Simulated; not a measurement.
# Single-point calculation of SrAl$_{4}$

The run: single-point calculation of SrAl$_{4}$ (I4/mmm, 5 atoms in the cell). Method and program: DFT, LDA, plane waves, PAW, spin-orbit coupling.

The structure was built on a prototype by a generator; it need not be a known phase. The run did not end well. Figures and captions count atoms from 1; the log counts them from 0 in places.

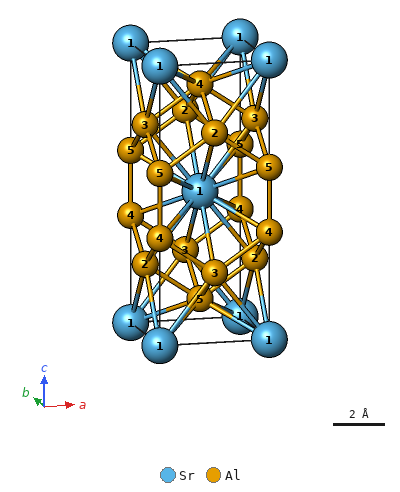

**Figure 1.** The structure as given in the input (ball-and-stick view of the cell 2 times as large as that of the calculation, set on its symmetry axes, seen slightly off an axis; atoms are numbered from 1 in the order of the input). An atom can appear more than once, as a periodic image.

Outcome:

| quantity | value |
| --- | --- |
| outcome | stopped at the time limit |
| space group (tolerance 0.01 Å) | I4/mmm (139) |
| hardware | 4 threads of Arm Neoverse V2, 24 GiB of memory available, shared host |
| wall time | 99 s (CPU time 6.6 min) |
| peak memory | 5.1 GiB |

Settings chosen away from the usual ones: hamiltonian.xc = "lda", scf.initial_density.chi_scale = 0.3, crystal.symmetry = {"detect": false}. The run was cut off by its time limit, so the output is incomplete. The program warns: cancelled by the caller after 5 completed SCF iterations.

Input file:
```yaml
crystal:
  lattice:
    - [-2.2298447278, 2.2298447278, 5.6278023263]
    - [2.2298447278, -2.2298447278, 5.6278023263]
    - [2.2298447278, 2.2298447278, -5.6278023263]
  atoms:
    - { symbol: Sr, position: [0.0, 0.0, 0.0] }
    - { symbol: Al, position: [0.75, 0.25, 0.5] }
    - { symbol: Al, position: [0.25, 0.75, 0.5] }
    - { symbol: Al, position: [0.3838153881, 0.3838153881, 0.0] }
    - { symbol: Al, position: [0.6161846119, 0.6161846119, 0.0] }
  symmetry: { detect: false }
basis:
  ecutwfc: 420
  ecutrho_ratio: 4
kpoints:
  mp_grid: { grid: [10, 10, 10] }
hamiltonian:
  xc: lda
scf:
  occupations: { method: gaussian, width: 0.05 }
  initial_density: { chi_scale: 0.3 }
output:
  forces: true
  stress: true
magnetization:
  noncollinear: true
  spin_orbit: true
```

Command:
```bash
dft run input.yaml --threads 4 --pin off --max-ram 7168MiB --backend cpu --events-out ev --progress --plain --runs-dir out
```

Log:
```
basis.fft_grid_basis auto: the FFT boxes are laid along the combinations [[1, 0, 1], [0, 1, 1], [0, 0, 1]] of the cell's own vectors, 4.460, 4.460 and 6.451 Å long. The dense box has 30×30×45 points. Along the cell's own vectors, as sized, it would have 45×45×45, 2.25 times as many. Of the 16 symmetry operations that the crystal satisfies within crystal.symmetry.tolerance (time reversal apart; of a slab, those that keep its plane) the dense box along the cell's own vectors carries 16, and the one as laid loses 12 of those. basis.fft_grid_basis: typed keeps the cell's own vectors: state it where this run's energies or levels are differenced outside the engine with another run's, or held beside a run that keeps those vectors.
Engine: dft, aarch64-unknown-linux-gnu
Pseudopotentials: kind: paw_fr
Pseudopotential: Sr, paw_fr, valence charge 10, recommended cutoff 420 eV (normal), Sr.paw#standard-fr
Pseudopotential: Al, paw_fr, valence charge 3, recommended cutoff 420 eV (normal), Al.paw#standard-fr
Functional definition: SPW92
  exchange = slater_x
  correlation = pw_c
non-collinear run that drives no moment, with spin-orbit: no starting moment large enough to seed its density (crystal.atoms[].spin), no starting occupations that ask for one, no magnetisation constraint and no magnetic field, so the semilocal B_xc is pinned to zero
Crystal: 5 atoms, lattice volume = 111.930 Å³
Basis set: ecut = 420 eV, 2179 PW (Γ), FFT grids on a1+a3, a2+a3, a3
Bands: 32, of which v1, the nominal top of the filled ones, is band 22 counted from 1 (21 counted from 0)
Symmetry: 1 space group operations
k-points: 1000
Projection manifold: j_resolved (fully-relativistic pseudo-atomic orbitals)
Non-local potential: Sr, projectors of the file, l = 0: 3, l = 1: 4, l = 2: 4
Non-local potential: Al, projectors of the file, l = 0: 2, l = 1: 4, l = 2: 2
PAW form: soft (Blöchl's): semilocal exchange-correlation on the pseudo side does not see the compensation charge
PAW frozen core: Sr, regenerated for the run's functional, and the local potential with it (the file was generated under x = pbe(κ = 0.804, μ = 0.2195149727645171), c = pbe(β = 0.06672455060314922))
PAW frozen core: Al, regenerated for the run's functional, and the local potential with it (the file was generated under x = pbe(κ = 0.804, μ = 0.2195149727645171), c = pbe(β = 0.06672455060314922))
PAW one-centre angular grid: Sr, 110 points (default); XC on 64 Gauss nodes
PAW one-centre angular grid: Al, 110 points (default); XC on 64 Gauss nodes
Initial density: superposition of atomic densities (chi_scale 0.3, normalization cell, long waves kept (reshape's long-wave potential 0.01 eV rms))
Initial wavefunctions: pseudopotential atomic-orbital guess
Functional: x = slater, c = lda
SCF iter   1: F=—  HF=-5498.882468 eV  |F-HF|=—  |Δ(HF+E_count)|=         —  Δρ=3.22e-2  dr2=4.34e0  dr2_m=1.40e-9 (ungated)  ethr=3.10e-3  |M|=7.88e-6 ∫|m|=1.02e-4 μB  |m|>n=0.0e0 m-floor=0.0e0 τ_xc=0.0e0  β_m=0.30  ⟨swp⟩=9.7  Hψ=226127  notcnv=0  defer=69
preconditioner: auto → Kerker (q_TF=auto, 2.080 Å⁻¹)  [metal: Δε(μ)=0.017 eV  Ē_g=5.286 eV  σ=0.050 eV  W_gap=0.19  n_scr=14 (ndim 8)  ℏωp=13.1 eV  f_vac=0.000  D(μ)=2.33/eV (n_scr^D=10)]
spin=Noncollinear: Kerker preconditioning applied to the charge; magnetization (m_x, m_y, m_z) channels mix plain (no charge-response kernel on spin).
SCF iter   2: F=—  HF=-5498.296965 eV  |F-HF|=—  |Δ(HF+E_count)|=   5.86e-1  Δρ=2.39e-2  dr2=2.35e0  dr2_m=9.21e-11 (ungated)  ethr=3.10e-3  |M|=1.57e-6 ∫|m|=1.60e-5 μB  |m|>n=0.0e0 m-floor=0.0e0 τ_xc=0.0e0  β_m=0.65  ⟨swp⟩=3.1  Hψ=51741  notcnv=0  defer=3709
SCF iter   3: F=—  HF=-5497.590038 eV  |F-HF|=—  |Δ(HF+E_count)|=   7.07e-1  Δρ=4.58e-3  dr2=2.95e-2  dr2_m=2.15e-9 (ungated)  ethr=3.10e-3  |M|=2.60e-6 ∫|m|=2.20e-5 μB  |m|>n=0.0e0 m-floor=0.0e0 τ_xc=0.0e0  β_m=0.82  ⟨swp⟩=3.8  Hψ=64928  notcnv=0  defer=3749
SCF iter   4: F=—  HF=-5497.585011 eV  |F-HF|=—  |Δ(HF+E_count)|=   5.03e-3  Δρ=1.02e-3  dr2=2.53e-3  dr2_m=6.19e-10 (ungated)  ethr=1.34e-4  |M|=1.19e-7 ∫|m|=3.67e-6 μB  |m|>n=0.0e0 m-floor=0.0e0 τ_xc=0.0e0  β_m=0.91  ⟨swp⟩=4.0  Hψ=72206  notcnv=0  defer=3370
SCF iter   5: F=—  HF=-5497.584511 eV  |F-HF|=—  |Δ(HF+E_count)|=   5.00e-4  Δρ=1.77e-4  dr2=6.27e-5  dr2_m=6.42e-12 (ungated)  ethr=1.15e-5  |M|=5.65e-8 ∫|m|=5.88e-7 μB  |m|>n=0.0e0 m-floor=0.0e0 τ_xc=0.0e0  β_m=0.96  ⟨swp⟩=2.9  Hψ=50069  notcnv=0  defer=3370
```

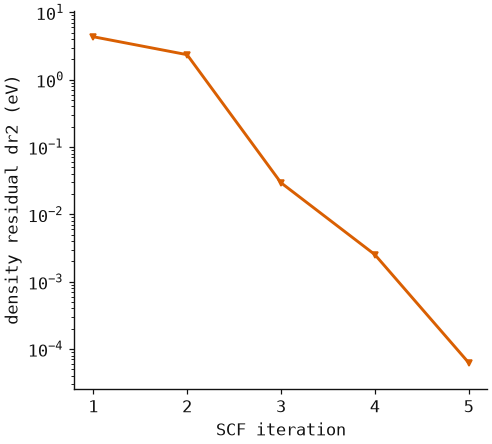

**Figure 2.** Convergence of the self-consistent field: density residual dr2 against the SCF iteration. The run ended after 5 iterations.

```
Error: SIGTERM received: cancelled by the caller after 5 completed SCF iterations
```
